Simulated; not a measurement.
Run report: Ti, geometry relaxation

- system: Ti (1 atom in the cell)
- method: DFT, LDA, all-electron LAPW, scalar-relativistic, no spin polarisation

It belongs to a series of runs on one base structure; here: fcc relaxed under pressure, LAPW. Figures and captions count atoms from 1; the log counts them from 0 in places.

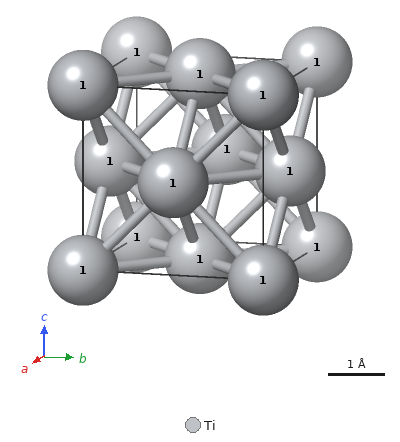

**Figure 1.** The input geometry (ball-and-stick view of the cell 4 times as large as that of the calculation, set on its symmetry axes, seen slightly off an axis; atoms are numbered from 1 in the order of the input). An atom can appear more than once, as a periodic image.

**Key numbers**

- outcome: converged
- space group (tolerance 0.01 Å): Fm-3m (225)
- electrons in bands: 20
- free energy: −23182.0501 eV
- Fermi energy: 26.014 eV
- pressure: 140.06 GPa
- final volume: 9.57 Å³
- largest force (length of the vector) at the end: under 0.001 eV/Å
- final cell: a = 2.383 Å, b = 2.383 Å, c = 2.383 Å, α = 60.00°, β = 60.00°, γ = 60.00°
- hardware: 1 thread of Arm Neoverse V1, 24 GiB of memory available, shared host
- wall time: 27 s
- peak memory: 0.38 GiB

**Notes**

The cell was relaxed to the target pressure of the input; what is minimised is then the enthalpy E + pV.

**The input**
```yaml
crystal:
  lattice:
    - [0.0, 1.6849314949, 1.6849314949]
    - [1.6849314949, 0.0, 1.6849314949]
    - [1.6849314949, 1.6849314949, 0.0]
  atoms:
    - { symbol: Ti, position: [0.0, 0.0, 0.0] }
kpoints:
  mp_grid: { grid: [19, 19, 19] }
scf:
  occupations: { method: fermi_dirac, width: 0.1 }
hamiltonian:
  xc: lda
  pseudopotentials: { kind: all_electron, lapw: { basis_error: 0.0005 } }
output:
  forces: true
  stress: true
  eigenvalues: true
relax:
  f_tol: 0.005
  max_steps: 12
  cell: { p_target: 140.0, stress_tol: 0.07 }
```

Run as:
```bash
dft run input.yaml --threads 1 --pin off --max-ram 3584MiB --backend cpu --events-out ev --progress --plain --runs-dir out
```

**What the program printed**
```
The last accepted step is kept in [file] (removed where the run ends without a failure and the disk answers)
LAPW: plane waves up to 9.874 Å⁻¹, error target 5.0e-4 eV per atom; small_component_spin mean_spin; Ti in spheres of 1.156 Å, 20 of its electrons in bands, Dirac shells [] (how accurate: hamiltonian.pseudopotentials.lapw.basis_error, Limitations)
Engine: dft, aarch64-unknown-linux-gnu
Pseudopotentials: kind: all_electron
Pseudopotential: Ti, LAPW, valence charge 20, lapw/all_electron/scalar/gaussian/Ti, Koelling and Harmon's equation, gaussian nucleus
Functional definition: SPW92
  exchange = slater_x
  correlation = pw_c
Crystal: 1 atoms, lattice volume = 9.567 Å³
Basis set: ecut = 371.4789256257859 eV, 169 PW (Γ), exchange–correlation at level 2
Bands: 14, of which v1, the nominal top of the filled ones, is band 10 counted from 1 (9 counted from 0)
Symmetry: 48 space group operations
Space group: Fm-3m (ITA 225), of the structure as read, at distance tolerance 2.1e-5 Å
k-points: 220 of 6859
Non-local potential: Ti, projectors of the file, none
Initial density: superposition of atomic densities (chi_scale 0.1, normalization cell)
Initial wavefunctions: plane waves of lowest kinetic energy (no species holds an atomic orbital)
Functional: x = slater, c = lda
iter 1 solved again at ethr=9.40e-5 eV; its pass at ethr=1.00e-1 eV (dr2=1.88e-2 eV) is discarded
SCF iter   1: F=—  HF=-23182.104339 eV  |F-HF|=—  |Δ(HF+E_count)|=         —  Δρ=2.07e-2  dr2=1.90e-2  ethr=9.40e-5  ⟨swp⟩=3.0  Hψ=20536  notcnv=0
preconditioner: auto → none  [metal: Δε(μ)=0.016 eV  Ē_g=24.897 eV  σ=0.100 eV  W_gap=0.04  n_scr=0 (ndim 8)  ℏωp=38.0 eV  f_vac=0.000  D(μ)=0.71/eV (n_scr^D=8)]
iter 2 solved again at ethr=4.32e-6 eV; its pass at ethr=9.40e-5 eV (dr2=8.63e-4 eV) is discarded
SCF iter   2: F=—  HF=-23182.047246 eV  |F-HF|=—  |Δ(HF+E_count)|=   5.71e-2  Δρ=5.05e-3  dr2=8.66e-4  ethr=4.32e-6  ⟨swp⟩=2.0  Hψ=16184  notcnv=0
SCF iter   3: F=—  HF=-23182.047070 eV  |F-HF|=—  |Δ(HF+E_count)|=   1.76e-4  Δρ=2.76e-3  dr2=2.69e-4  ethr=4.32e-6  ⟨swp⟩=2.0  Hψ=9119  notcnv=0
SCF iter   4: F=—  HF=-23182.047074 eV  |F-HF|=—  |Δ(HF+E_count)|=   4.30e-6  Δρ=1.08e-3  dr2=4.15e-5  ethr=1.35e-6  ⟨swp⟩=2.0  Hψ=9119  notcnv=0
SCF iter   5: F=—  HF=-23182.047073 eV  |F-HF|=—  |Δ(HF+E_count)|=   6.73e-7  Δρ=2.13e-4  dr2=1.60e-6  ethr=2.08e-7  ⟨swp⟩=2.0  Hψ=9119  notcnv=0
SCF iter   6: F=-23182.047073 eV  HF=-23182.047073 eV  |F-HF|=2.80e-10  |Δ(HF+E_count)|=   1.11e-8  Δρ=2.11e-5  dr2=1.56e-8  ethr=8.02e-9  ⟨swp⟩=2.0  Hψ=9119  notcnv=0
SCF 1 converged in 6 iterations: F = -23182.047073 eV  dr2 = 1.56e-8
relax step   1: F+E_penalty+E_count = -23182.04707325 eV  Δ(F+E_penalty+E_count) = +0.000e0 eV  max|allowed force component| = 0.000e0 eV/Å  Δτ_max = 0.0000 Å  P = +140.235 GPa  Ω = 9.567 Å³  (6 SCF iters, accepted)
Crystal: 1 atoms, lattice volume = 9.571 Å³
Basis set: ecut = 371.3886204639114 eV, 169 PW (Γ), exchange–correlation at level 2
Initial density: handed on by an earlier stage of this run
Initial wavefunctions: those handed on with the density
iter 1 solved again at ethr=1.25e-10 eV; its pass at ethr=1.00e-1 eV (dr2=2.49e-8 eV) is discarded
SCF iter   1: F=—  HF=-23182.050126 eV  |F-HF|=—  |Δ(HF+E_count)|=         —  Δρ=3.18e-5  dr2=4.08e-8  ethr=1.25e-10  ⟨swp⟩=4.4  Hψ=17456  notcnv=0
preconditioner: auto → none  [metal: Δε(μ)=0.024 eV  Ē_g=24.911 eV  σ=0.100 eV  W_gap=0.06  n_scr=0 (ndim 8)  ℏωp=38.0 eV  f_vac=0.000  D(μ)=0.73/eV (n_scr^D=8)]
SCF iter   2: F=-23182.050126 eV  HF=-23182.050126 eV  |F-HF|=1.54e-9  |Δ(HF+E_count)|=   1.71e-8  Δρ=1.32e-5  dr2=6.55e-9  ethr=1.25e-10  ⟨swp⟩=2.0  Hψ=9119  notcnv=0
SCF 2 converged in 2 iterations: F = -23182.050126 eV  dr2 = 6.55e-9
relax step   2: F+E_penalty+E_count = -23182.05012573 eV  Δ(F+E_penalty+E_count) = -3.052e-3 eV  max|allowed force component| = 0.000e0 eV/Å  Δτ_max = 0.0000 Å  P = +140.061 GPa  Ω = 9.571 Å³  (2 SCF iters, accepted)
iter 1 solved again at ethr=3.28e-11 eV; its pass at ethr=1.00e-1 eV (dr2=6.56e-9 eV) is discarded
SCF iter   1: F=—  HF=-23182.050126 eV  |F-HF|=—  |Δ(HF+E_count)|=         —  Δρ=1.32e-5  dr2=6.55e-9  ethr=3.28e-11  ⟨swp⟩=2.1  Hψ=14369  notcnv=0
SCF iter   2: F=-23182.050126 eV  HF=-23182.050126 eV  |F-HF|=2.15e-10  |Δ(HF+E_count)|=  8.00e-11  Δρ=6.58e-6  dr2=1.64e-9  ethr=3.28e-11  ⟨swp⟩=2.0  Hψ=9119  notcnv=0
SCF 3 converged in 2 iterations: F = -23182.050126 eV  dr2 = 1.64e-9
relax step   3: F+E_penalty+E_count = -23182.05012573 eV  Δ(F+E_penalty+E_count) = -1.783e-10 eV  max|allowed force component| = 0.000e0 eV/Å  Δτ_max = 0.0000 Å  P = +140.060 GPa  Ω = 9.571 Å³  stress off target by 6.04e-2 GPa  SCF on the basis re-selected at this cell (its energy is not comparable with the rows above)  (2 SCF iters)
```

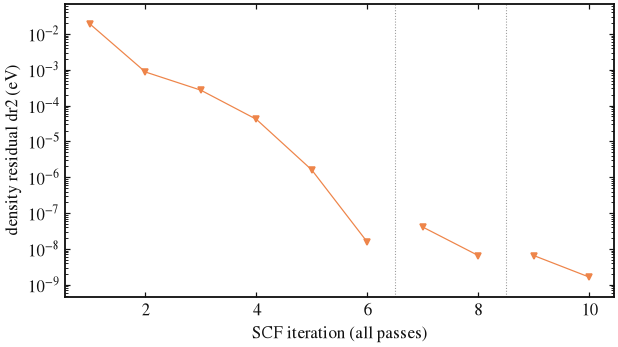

**Figure 2.** Convergence of the self-consistent field: density residual dr2 against the SCF iteration. The dotted lines part the SCF passes of the relaxation: geometry steps, rejected trials and re-solves on a re-selected basis. The passes take 6, 2 and 2 iterations.

```
basis re-selected at this cell: Δ(F+E_penalty+E_count) = -1.783e-10 eV, ΔP = -0.000 GPa vs the last step (what re-selecting the basis moved, after the strain that the cell walked since its last selection, with what the two solves' SCF thresholds leave and, on support functions, any second-order correction that the steps lacked; it is no measure of the basis error at this ecutwfc). This SCF's stress stands 6.04e-2 GPa from its target on what of the cell is left free (relax.cell.stress_tol is 7.00e-2 GPa) and its largest allowed force component is 0.00e0 eV/Å (relax.f_tol is 5.00e-3 eV/Å): within both
SCF converged after 2 iterations
Free energy (F): -23182.050126 eV
Harris-Foulkes:  -23182.050126 eV  (|F-HF|=2.15e-10)
Internal energy: -23182.026195 eV  (E = F + TS)
E sigma→0 (E₀):  -23182.038161 eV
Entropy (-TS):   -0.023930 eV (-23.930 meV/atom)
Fermi energy:    26.014234 eV
--- Per-component energies (eV) ---
  E_band       = -3459.925156
  E_kinetic    = 23417.695364
  E_xc         = -1106.709439
  E_electrostatic = -45493.012121  (all electrons and nuclei)
  E_smearing   = -0.023930  (= −TS)
  E_closure    = 0.000000  (closes the sum)
  E_atoms      = -23176.557099  (free atoms, spherical and without spin; not in F)
  Σ components = -23182.050126   (vs F -23182.050126, Δ=0.00e0)
  Basis errors (estimates in eV, not in F): energy 7.2e-5 per atom: plane waves 6.7e-5 (3.6e-5 summed), levels above the bands 4.7e-66, relativity 1.3e-8, radial functions 4.6e-6, core shells 6.8e-16; eigenvalues (radial functions only) 4.4e-7; not estimated: angular momenta, meshes, grids; target (lapw.basis_error) 5.0e-4; muffin-tin radii Ti 1.156 Å
--- Forces (eV/Å), atoms counted from 1 ---
  atom   1  Ti    -0.00000000    -0.00000000    -0.00000000
  max |Σ_I F_I| component: 4.93e-32 eV/Å
--- Stress (GPa, compression-positive) ---
      140.060411       0.000000      -0.000000
        0.000000     140.060411       0.000000
       -0.000000       0.000000     140.060411
  P = ⅓ Tr σ = 140.0604 GPa (1400.604 kbar)
--- Band table (eV; the first three rows and the last of 220) ---
  k-point 0: bands = ["-501.2129", "-409.7079", "-409.7079", "-409.7079", "-30.1774", "-4.3114", "-4.3114", "-4.3114", "20.1345", "26.7810", "26.7810", "26.7810", "30.3043", "30.3043"]
  k-point 1: bands = ["-501.2129", "-409.7079", "-409.7079", "-409.7079", "-30.1490", "-4.4270", "-4.3238", "-4.3238", "20.3006", "26.6660", "26.8514", "26.8514", "30.2448", "30.2448"]
  k-point 2: bands = ["-501.2129", "-409.7079", "-409.7079", "-409.7079", "-30.0660", "-4.7564", "-4.3597", "-4.3597", "20.7658", "26.3753", "27.0370", "27.0370", "30.1044", "30.1044"]
  k-point 219: bands = ["-501.2129", "-409.7079", "-409.7079", "-409.7079", "-28.6459", "-6.8778", "-6.7338", "-5.7108", "22.5921", "25.0790", "25.8202", "29.5174", "33.3326", "41.7937"]
--- Relaxed structure (2 steps of the walk, 2 accepted, 1 SCFs on fresh bases) ---
  F+E_penalty+E_count = -23182.05012573 eV   max|allowed force component| = 0.000e0 eV/Å   (the final SCF, on the basis selected at the relaxed cell)
  cell:  # Å, volume = 9.5705 Å³
    - [4.776911280839615e-35, 1.685136332574909, 1.685136332574909]
    - [1.685136332574909, 7.006136545231436e-35, 1.685136332574909]
    - [1.685136332574909, 1.685136332574909, -9.553822561679228e-36]
  atoms:
    - { symbol: Ti, position: [0.0, 0.0, 0.0] }
```

**Trajectory as extended XYZ (Å, eV, eV/Å), 3 frames, from step=1 to step=3**
```
1
Lattice="0.0000 1.6849 1.6849 1.6849 0.0000 1.6849 1.6849 1.6849 0.0000" Properties=species:S:1:pos:R:3:forces:R:3 step=1 energy=-23182.04707 pressure_GPa=140.23
Ti    0.0000    0.0000    0.0000    0.0000   0.0000   0.0000
1
Lattice="0.0000 1.6851 1.6851 1.6851 0.0000 1.6851 1.6851 1.6851 0.0000" Properties=species:S:1:pos:R:3:forces:R:3 step=2 energy=-23182.05013 pressure_GPa=140.06
Ti    0.0000    0.0000    0.0000    0.0000   0.0000   0.0000
1
Lattice="0.0000 1.6851 1.6851 1.6851 0.0000 1.6851 1.6851 1.6851 0.0000" Properties=species:S:1:pos:R:3:forces:R:3 step=3 energy=-23182.05013 pressure_GPa=140.06
Ti    0.0000    0.0000    0.0000    0.0000   0.0000   0.0000
```
